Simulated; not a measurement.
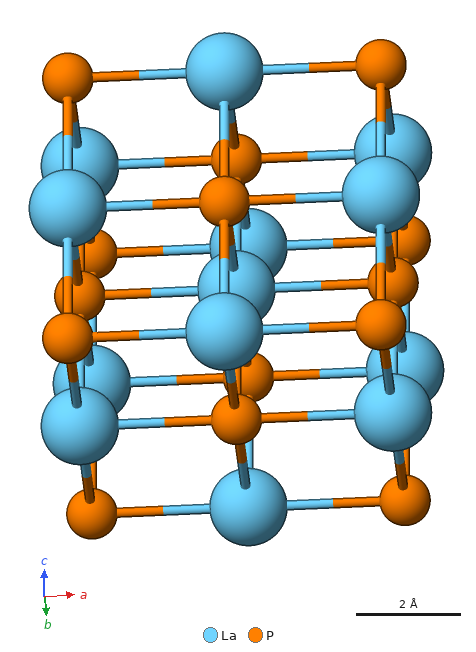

The starting point is a crystal of LaP (built on the rocksalt type). Style: ball-and-stick. Shown: the conventional cell (4 times the calculation's cell), from a free direction. Lengths and directions refer to the drawn axes.

These are results of DFT PBE, scalar-relativistic, plane waves, PAW, not measurements. Settings: plane-wave cutoff 420 eV; k-point mesh 10 × 10 × 10; occupations gaussian; smearing width 0.05 eV; no spin polarisation.

Change: The cell is strained by +1.0 % along a and none across it (volume +1.0 %), the atoms keeping their fractional coordinates. No relaxation follows.

Question: What is the effect?

Answer: The energy rises by 1.3 meV per atom. Pressure: 0.0 GPa before, −0.7 GPa after. The principal stresses (compression positive) are −1.5 GPa along a and −0.3 GPa across it. All forces vanish by symmetry. It is metallic before and after. Some distances before and after: La–P 3.027 → 3.027 to 3.057 Å. The space group (tolerance 0.01 Å) goes from Fm-3m (No. 225) to I4/mmm (No. 139).

Time and hardware: of two timed runs behind this (PBE single point; inputs of 2 atoms), the shorter needed 1.9 s of wall time and the longer 3.6 s, on 2 threads of Arm Neoverse N1. The hosts were shared with other jobs. The program was a development build.
